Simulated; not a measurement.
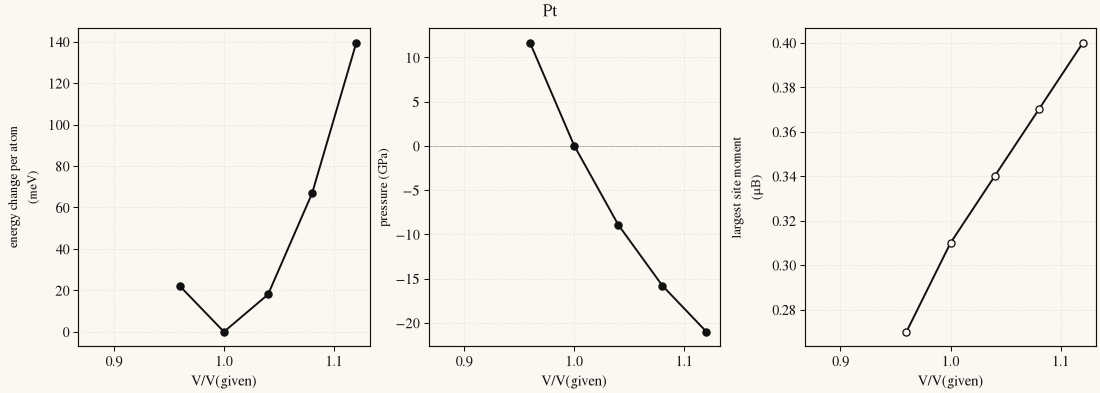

The figure shows the energy change per atom, pressure and largest site moment against V/V(given) for Pt, space group P6/mmm (No. 191).

Cell as given: a = 4.501 Å, b = 4.501 Å, c = 2.681 Å, α = 90.00°, β = 90.00°, γ = 120.00°; 3 atoms.

Calculation: plane-wave DFT, scalar-relativistic PAW made under PBE with cores redone for the functional, no dispersion; the given relaxed cell is scaled uniformly, energy at zero smearing counts from the unscaled cell, pressure at the given Fermi-Dirac smearing is positive in compression. Level: r2SCAN, spin-polarised.

- wave cutoff: 500 eV
- smearing width: 0.05 eV
- k mesh: 9×9×13

V(given) is 15.68 Å³/atom.

The points at V/V(given) 0.88 and 0.92 are left out of the plot. What values does the calculation give there?

```json
{"V/V(given)": "0.88", "energy change per atom (meV)": "237", "pressure (GPa)": "45.95", "largest site moment (μB)": "0.18"}
{"V/V(given)": "0.92", "energy change per atom (meV)": "96", "pressure (GPa)": "26.64", "largest site moment (μB)": "0.23"}
```

Keep in mind: search for a lower magnetic state is off.

Time and hardware: 7 timed runs behind this (r2SCAN equation of state; inputs of 3 atoms) needed 34 to 46 s of wall time each (median 39 s), on 2 threads of Arm Neoverse V1. Launch command: `dft run input.yaml --threads 2 --pin off --max-ram 6144MiB --backend cpu --events-out ev --progress --plain --runs-dir out`. The hosts were shared with other jobs. The program was a development build.
